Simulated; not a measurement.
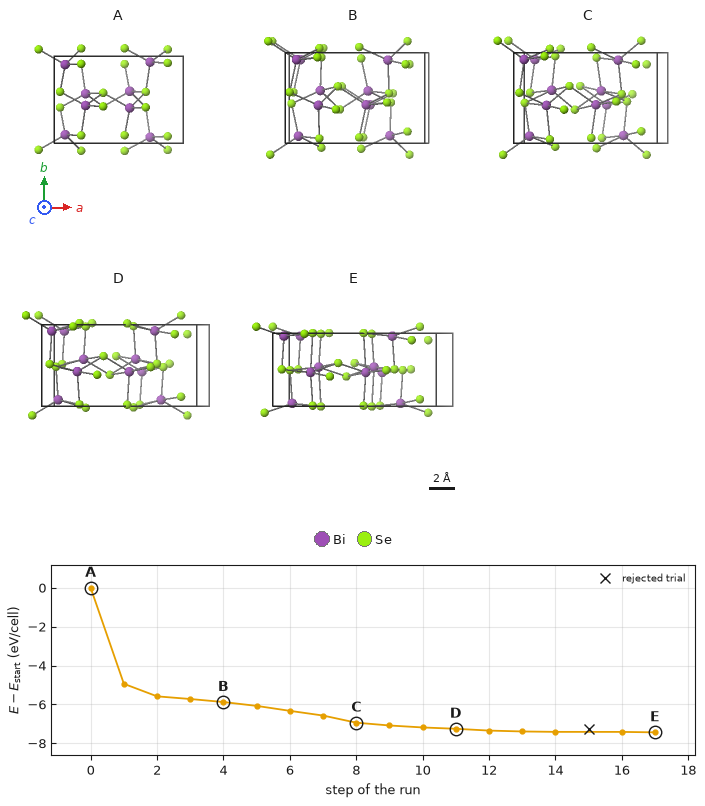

Frames of a relaxation of solid Bi2Se3 (built on the Al2S3-9 type type), marked on the history of the run. Style: ball-and-stick. Shown: the conventional cell (2 times the calculation's cell), along the c axis. Lengths and directions refer to the drawn axes.

Level of theory: DFT, PBEsol, plane waves, PAW. (plane-wave cutoff 420 eV; k-point mesh 4 × 4 × 4; occupations fermi dirac; smearing width 0.03 eV; no spin polarisation; cell and atoms relaxed; force threshold 0.01 eV/Å; at most 120 steps)

What happens along the run?

The run was cut off at its time limit before it had confirmed the relaxation, so the last structure need not be the relaxed one. After 16 accepted moves (17 points after the start) the energy has fallen by 7.433 eV per cell of the calculation. The largest force component goes from 3 to 0.044 eV/Å. Pressure: 21.21 GPa at the start and 0.00 GPa at the end. The line search rejected the trial step at point 15 of the run, counted from 0. The largest moves relative to the cell, 0.81 Å, are those of Se atoms. By element the largest moves are Se 0.81 Å, Bi 0.62 Å. The drawn cell changes as follows: a 12.570 → 16.041 Å (+27.6 %), b 7.216 → 6.032 Å (−16.4 %), c 7.846 → 8.082 Å (+3.0 %), β 121.4° → 131.8°; the volume changes by −4.0 %. Some distances before and after: Bi–Se 5.033 → 3.298 Å, Bi–Se 4.788 → 3.299 Å, Bi–Se 4.146 → 2.871 Å, Bi–Se 4.218 → 3.002 Å. New bonds form, among them: Bi–Se (4.15 → 2.87 Å), Bi–Se (4.22 → 3.00 Å). Bond angles that change, for instance: Se–Bi–Se 106.2° → 158.9°, Se–Bi–Se 114.2° → 158.9°, Bi–Se–Bi 112.5° → 148.1°. The space group (tolerance 0.01 Å) goes from Cc (No. 9) to C2/c (No. 15). Cost: 5.7 min on 4 threads of Arm Neoverse V1, with other jobs on the host, peak memory 1.2 GiB. From step 0 to 4: Se atoms move most (0.57 Å), volume +16.4 %, energy −5.874 eV per cell of the calculation. From step 4 to 8: Se atoms move most (0.25 Å), volume −8.5 %, energy −1.062 eV per cell of the calculation. From step 8 to 11: Se atoms move most (0.31 Å), volume −3.0 %, energy −0.314 eV per cell of the calculation. From step 11 to 17: Bi atoms move most (0.24 Å), volume −7.1 %, energy −0.183 eV per cell of the calculation.
